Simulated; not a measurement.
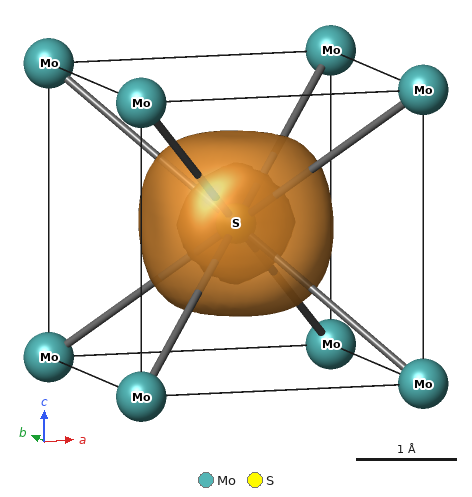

Figure. MoS. Isosurface of the electron localisation function at 0.7 (orange), seen slightly off an axis. Only the valence region is drawn (cores and ρ < 0.01 e/Å³ removed). Sticks mark near contacts.

Space group Pm-3m; started from the CsCl (B2) prototype, which need not be the ambient phase; computed without spin polarisation.

Computed with DFT PBEsol, scalar-relativistic, plane waves, PAW.

Core electrons are frozen (PAW), and the valence fields are smoothed inside the atomic spheres.

Q: Where are the electrons localised?

A: The surface consists of one region wrapped around S (its valence shell), counted in one cell of 2 atoms. Any copies at cell faces, edges or corners count once. Along the contacts the grid gives the following. Mo–S (2.57 Å): the ELF peaks at about 0.85 in the valence shell of S, 0.8 Å from its nucleus, and is about 0.35 at the midpoint.

Q: Does the calculation give a band gap?

A: It has no gap at the Fermi level in this calculation; for some compounds with open d or f shells that is a failure of the functional, or of the magnetic order tried, and not a property.

Time and hardware: a run of the PBEsol cell relaxation behind this (2 atoms in its input) took 12 s (wall time) on one thread of Arm Neoverse V1, with a peak memory of 0.33 GiB. The command was `dft run input.yaml --threads 1 --pin off --max-ram 2560MiB --backend cpu --events-out ev --progress --plain --runs-dir out`. The host was shared with other jobs. The program was a development build.
